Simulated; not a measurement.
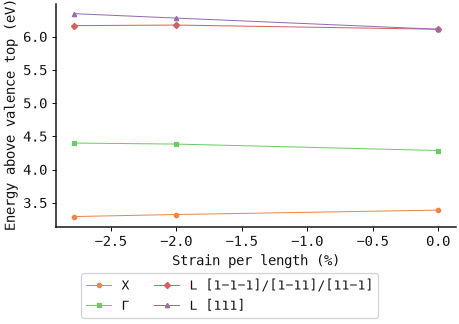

Lowest conduction level at each named k point, counted from the valence-band top at Γ.

System: antifluorite-type Li$_{2}$S, space group Fm-3m (No. 225), 3 atoms in the primitive cell, relaxed with r2SCAN; unstrained, cubic a = 5.691 Å. The cell is strained biaxially in the (111) plane; the length along [111] and the atoms are relaxed again with r2SCAN. Points keep the names of the unstrained cell; those that the strain makes unlike carry their directions on the cubic axes x, y, z. Level of theory: PBE, built-in PAW set, no spin polarisation, no spin-orbit coupling, 8×8×8 k mesh, 420 eV cutoff.

Q: How does the strain split the L points of the conduction band?

A: Unstrained, the L points are equivalent. At −2.78 % the lowest conduction level is 6.17 eV at L [1−1−1]/[1−11]/[11−1] and 6.35 eV at L [111] above the valence top, a splitting of 0.18 eV, or 65 meV for each 1 % of strain on average.

Q: Which of these conduction levels is lowest, and does that change?

A: The lowest is the one at X, over the whole range, so among these points the gap stays indirect.

The values:
| strain | X (eV) | Γ (eV) | L [1−1−1]/[1−11]/[11−1] (eV) | L [111] (eV) |
| --- | --- | --- | --- | --- |
| −2.78 % | 3.29 | 4.40 | 6.17 | 6.35 |
| −2 % | 3.32 | 4.38 | 6.17 | 6.28 |
| 0 % | 3.39 | 4.29 | 6.11 | 6.11 |

The strain splits the threefold valence top at Γ, and levels count from its highest part. LDA, GGA and most meta-GGA functionals understate gaps. The cell was built by a generator and needn't be a form met in nature.

Cost: 3 timed runs behind this (PBE single point; inputs of 3 atoms) took 0.61 to 1.8 s of wall time each, on 2 to 4 threads (processor not recorded). The program was a development build.
